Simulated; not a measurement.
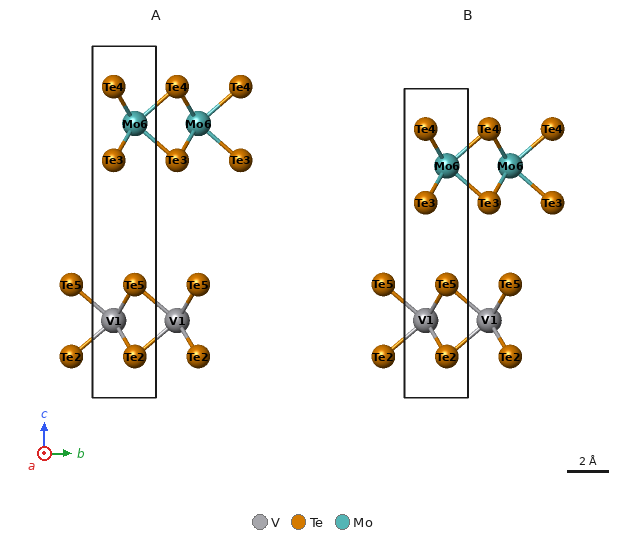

Two geometries of solid VTe4Mo (a generated structure, set up in P3m1), drawn at one scale. One is the start of a relaxation, the other its converged end. A ball-and-stick model of the cell of the calculation, repeated 1 × 2 × 1 with one cell outlined, seen along the a axis.

All numbers below come from DFT PBE, scalar-relativistic, plane waves, PAW. Set-up: plane-wave cutoff 420 eV; k-point mesh 12 × 12 × 2; occupations gaussian; smearing width 0.01 eV; collinear spin; cell and atoms relaxed; force threshold 0.01 eV/Å; at most 80 steps.

> Which one is relaxed?

Structure B is the relaxed one. The largest moves relative to the cell, 0.67 Å, are those of Te3 and Te5. Te3 goes along −c. By element the largest moves are Te 0.67 Å, V 0.46 Å, Mo 0.46 Å. The volume changes by −12.1 %, with a = b 3.581 → 3.578 Å (−0.1 %), c 17.165 → 15.100 Å (−12.0 %). The space group (tolerance 0.01 Å) goes from P3m1 (No. 156) to P-6m2 (No. 187). The energy falls by 2.1 meV per atom in 9 accepted moves (13 points after the start). Largest force component: 0.04 eV/Å at the start, 0.0056 eV/Å at the end. Pressure: −0.09 GPa at the start and 0.00 GPa at the end. The line search rejected the trial steps at points 1, 9, 10 of the run, counted from 0. The SCF was repeated once at an unchanged geometry on a basis and grid sized afresh for the cell, which shifted the energy by 0.5 meV per atom at most.

Limits of the set-up: without a dispersion correction the spacing of layers or molecules that only dispersion holds together is unreliable.

Cost: the PBE cell relaxation behind this (6 atoms in its input) took 9.2 min of wall time on one thread of AMD EPYC 9R45 (Zen 5), with a peak memory of 0.96 GiB. Command: `dft run input.yaml --threads 1 --pin off --max-ram 2560MiB --backend cpu --events-out ev --progress --plain --runs-dir out`. The host was shared with other jobs. The program was a development build.
